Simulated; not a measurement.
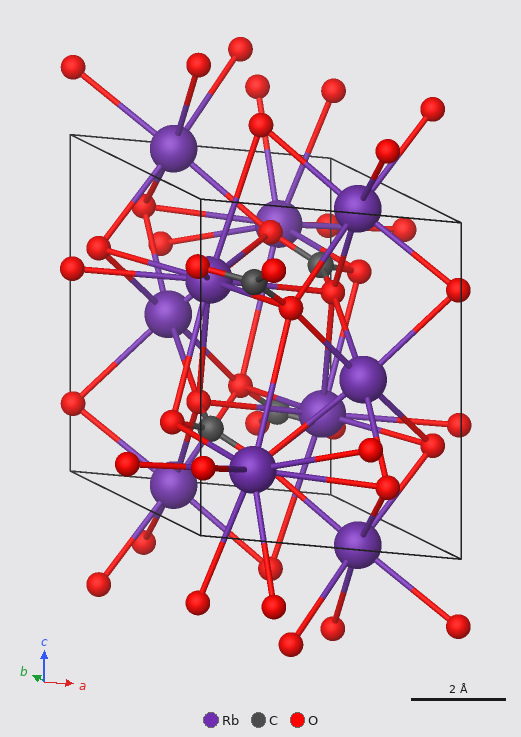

View from a general direction, drawn as a ball-and-stick model. The edges of the conventional unit cell are marked. A few atoms beyond the faces are included. Cell: a = 5.875 Å, b = 10.129 Å, c = 7.307 Å, α = 90.00°, β = 97.29°, γ = 90.00°.

Its composition is Rb$_{2}$CO$_{3}$. The atoms follow space group P2_1/c (No. 14); the Bravais lattice is primitive monoclinic. The cell comprises 4 formula units: 8 Rb, 4 C, 12 O.

Origin of the cell: a structure as deposited in the Crystallography Open Database. Earlier steps of the study may have refined or changed the cell and positions. The program was used for an electronic-structure calculation on it.

Time and hardware: the run behind this (24 atoms in its input) needed 10 min (wall time) on one thread of Arm Neoverse V1. The host was shared, so the time is rough. The program was a development build.
